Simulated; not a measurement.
System: SrTiO$_{3}$.

```xyz
5
Lattice="3.9035 0.0000 0.0000 0.0000 3.9035 0.0000 0.0000 0.0000 3.9232" Properties=species:S:1:pos:R:3 pbc="T T T"
Sr    1.9518    1.9518    2.2808
Ti    0.0000    0.0000    0.3335
O     0.0000    1.9518    0.2533
O     1.9518    0.0000    0.2533
O     0.0000    0.0000    2.2146
```

Space group P4mm; a cell that goes back to a database of computed crystals (as listed there, or changed since), not necessarily the ambient phase; started from the tetragonal perovskite A host prototype, which need not be the ambient phase; computed without spin polarisation.

Level of theory: DFT, PBE0, plane waves, PAW.

Question: Predict the valence pseudo-density and electron localisation function between the atoms.

Answer: Sr–O (2.72 Å): ρ is about 0.16 e/Å³ halfway; the ELF is about 0.05 at the midpoint: a largely ionic contact.
Ti–O (1.95 Å): the density is about 0.71 e/Å³ at the midpoint; the ELF peaks at about 0.85 in the valence shell of O, 0.6 Å from its nucleus, and is about 0.20 at the midpoint (no localised pair shows between them).
Sr–O (2.81 Å): ρ at the midpoint is about 0.13 e/Å³; the ELF is about 0.05 at the midpoint; an ionic contact with no shared pair.

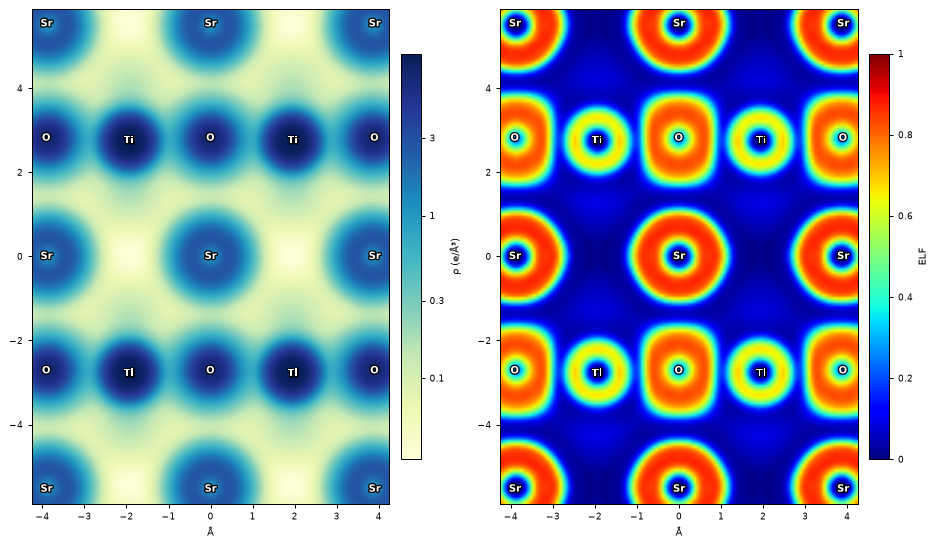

Computed valence pseudo-density and electron localisation function on the (011) plane of the conventional cell, in this order. 

In a PAW calculation such maps are meaningful between the atoms, not at the nuclei.

The PBE0 single point behind this (5 atoms in its input) needed 33 s of wall time on one NVIDIA H100 GPU, with 2 threads of AMD EPYC 7R13 (Zen 3). The machine was shared, and the program was a development build.
